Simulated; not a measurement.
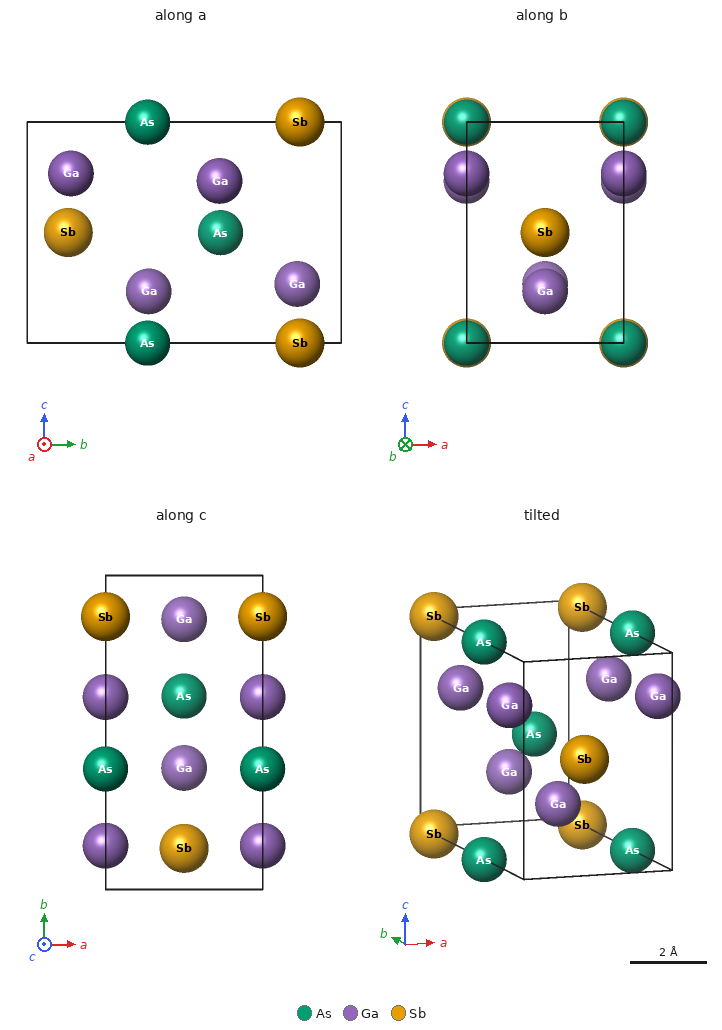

Spheres-only drawing of the structure, looking along the a axis, along the b axis, along the c axis and slightly off an axis. The frame is the conventional unit cell; atoms at its boundary are shown with their periodic copies.

Lattice parameters: a = 4.180 Å, b = 8.356 Å, c = 5.879 Å, α = 90.00°, β = 90.00°, γ = 90.00°. Put a along x and b in the xy plane.

Set out the cell and atoms as a POSCAR file, with free fractional coordinates to two decimals.

Answer.
```
As Ga Sb
1.0
     4.180    0.000    0.000
     0.000    8.356    0.000
     0.000    0.000    5.879
As Ga Sb
2 4 2
Direct
  0.00 0.38 0.00
  0.50 0.62 0.50
  0.50 0.39 0.23
  0.00 0.61 0.73
  0.50 0.86 0.27
  0.00 0.14 0.77
  0.00 0.87 0.00
  0.50 0.13 0.50
```

It goes back to a structure type filled with these elements by a generator (whether the compound takes this form wasn't checked). Earlier steps of the study, as a rule a relaxation of our own, may have changed the cell and positions, so they can lie some per cent off the listed ones. The program was used for an electronic-structure calculation on it.
